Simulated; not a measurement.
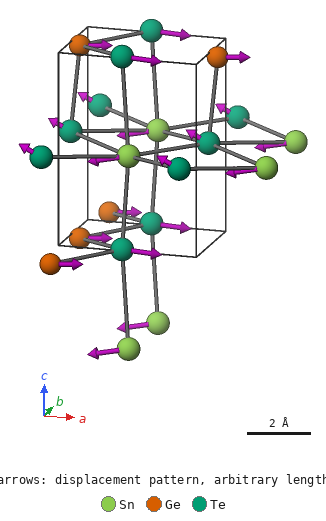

One vibrational mode of a crystal of SnGeTe2 (a generated structure) at the zone centre. Displacements are drawn as purple arrows; their common scale and sign are arbitrary. Style: ball-and-stick. Shown: the cell of the calculation, slightly off an axis.

Level of theory: DFT PBE, scalar-relativistic, plane waves, PAW. (plane-wave cutoff 420 eV; k-point mesh 8 × 8 × 6; occupations gaussian; smearing width 0.01 eV; no spin polarisation)

Frequencies are those without the non-analytic (LO–TO) term.

Q: What mode is this, and where does it lie in the spectrum?

A: This is the A′ mode at 5.2 meV, optical level 2 of 9, counted from below, infrared- and Raman-active by symmetry. It mainly bends the Sn–Te, Ge–Te bonds; the kinetic energy is shared as Te 48 %, Sn 39 %, Ge 13 %.

The PBE phonon run behind this took 23 min of wall time on one thread of Intel Xeon 6975P-C (Granite Rapids), with a peak memory of 1.9 GiB. The host was shared with other jobs. The program was a development build.
